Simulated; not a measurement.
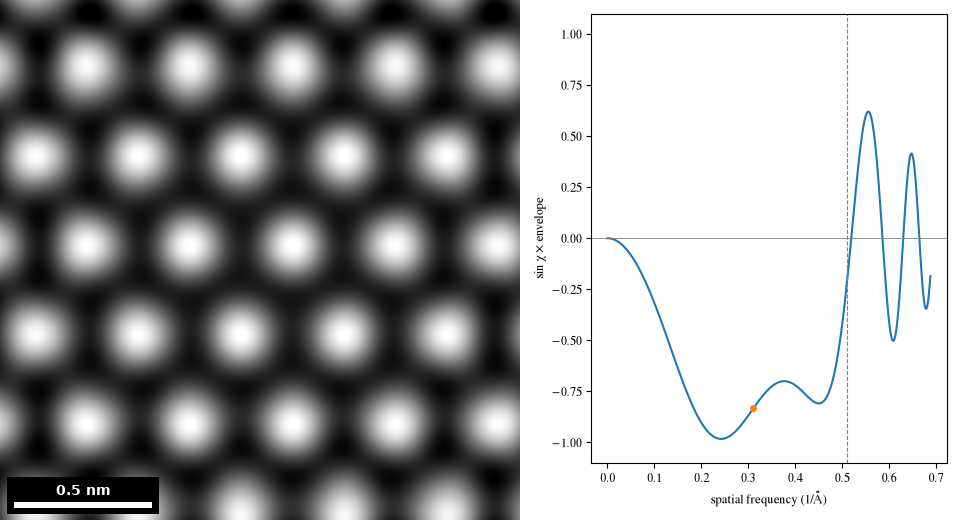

Phase-contrast TEM-like image of Be (P6/mmm, No. 191) along [001]. Simulated in the weak-phase-object approximation with neutral-atom potentials: 200 kV, Cs = 0.50 mm, defocus −425 Å (negative is underfocus), defocus spread 40 Å, aperture 0.51 1/Å. Model: the end point of a relaxation with DFT PBE, scalar-relativistic, plane waves, PAW; the starting structure was generated, so it need not be a known form of this composition.

The plot gives the contrast transfer function, the aperture (dashed) and the crystal's spatial frequencies that carry visible contrast (dots).

**Do the atom columns appear dark or bright, and why?**

Dark. With positive Cs and underfocus sin χ is negative over the pass band, so the strongest columns (Be) come out darker than the background.

**What point resolution do these settings give, and which lattice spacings pass?**

About 2.0 Å (0.66 |Cs|^(1/4) λ^(3/4) with λ = 0.0251 Å). The spacings that carry visible contrast are {100} at 3.21 Å.

Cost: the PBE cell relaxation behind this (2 atoms in its input) took 12 s of wall time on one thread (processor not recorded). The program was a development build.
